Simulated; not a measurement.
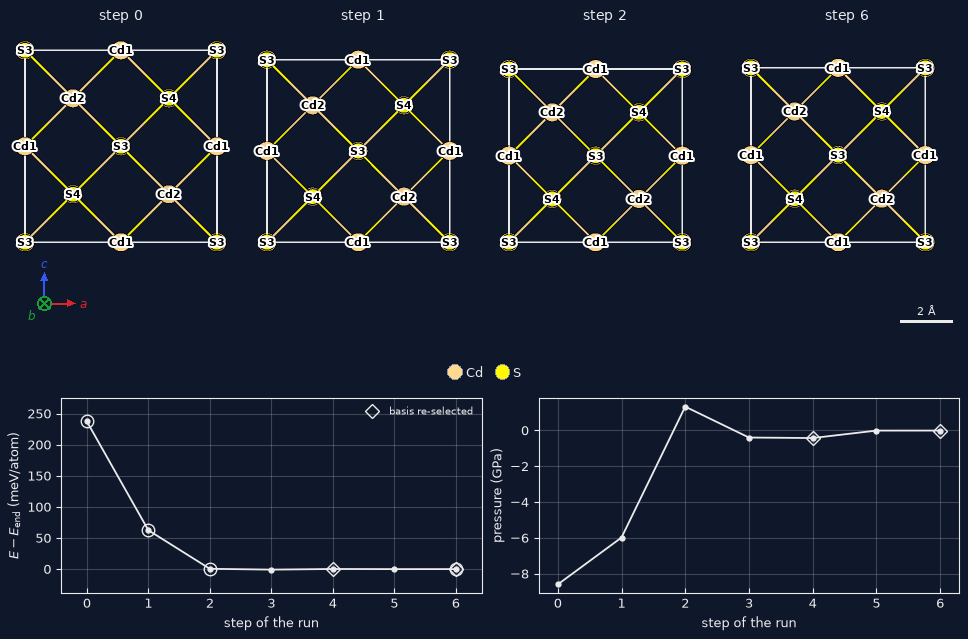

Frames of a relaxation of a crystal of CdS (built on the NaTl (B32)_227 type) (coarse preliminary run), marked on the history of the run. Style: ball-and-stick. Shown: the conventional cell (4 times the calculation's cell), along the b axis. Lengths and directions refer to the drawn axes.

Case: NaTl (B32) type (Fd-3m, No. 227).

Computed with an electronic-structure code, DFT PBE, scalar-relativistic, plane waves, PAW.

Input
```yaml
crystal:
  lattice:
    - [0.0, 3.755116827, 3.755116827]
    - [3.755116827, 0.0, 3.755116827]
    - [3.755116827, 3.755116827, 0.0]
  atoms:
    - { symbol: Cd, position: [0.5, 0.5, 0.5] }
    - { symbol: Cd, position: [0.75, 0.75, 0.75] }
    - { symbol: S, position: [0.0, 0.0, 0.0] }
    - { symbol: S, position: [0.25, 0.25, 0.25] }
basis:
  ecutwfc: 420
kpoints:
  mp_grid: { grid: [4, 4, 4] }
hamiltonian:
  xc: pbe
scf:
  occupations: { method: gaussian, width: 0.1 }
  lower_state_search: "off"
output:
  forces: true
  stress: true
  eigenvalues: true
relax:
  adjacent_minimum: "off"
  f_tol: 0.04
  max_steps: 70
  cell: { stress_tol: 0.4 }
```

Launched with:
```bash
dft run input.yaml --threads 1 --pin off --max-ram 2560MiB --backend cpu --events-out ev --progress --plain --runs-dir out
```

> What happens along the run?

The energy falls by 237 meV per atom in 4 accepted moves (6 points after the start). All forces vanish by symmetry, so only the cell relaxes. Pressure: −8.60 GPa at the start and −0.01 GPa at the end. At 2 points the geometry stayed and the basis and grid were re-selected for the new cell (energy shift of 1.0 meV per atom at most each time). No atom moves by more than 0.005 Å relative to the cell. The drawn cell changes as follows: a = b = c 7.510 → 6.823 Å (−9.1 %); the volume changes by −25.0 %. Among the contacts that change: Cd1–S4 3.252 → 2.955 Å. The space group stays Fd-3m (No. 227). Energy changes below include the shifts from bases selected anew. From step 0 to 1: volume −13.9 %, energy −175 meV per atom. From step 1 to 2: volume −14.6 %, energy −62.0 meV per atom. From step 2 to 6: volume +2.0 %, energy −0.5 meV per atom.

The PBE cell relaxation behind this (4 atoms in its input) needed 19 s (wall time) on one thread of Arm Neoverse N1, with a peak memory of 0.34 GiB. The host was shared with other jobs. The program was a development build.
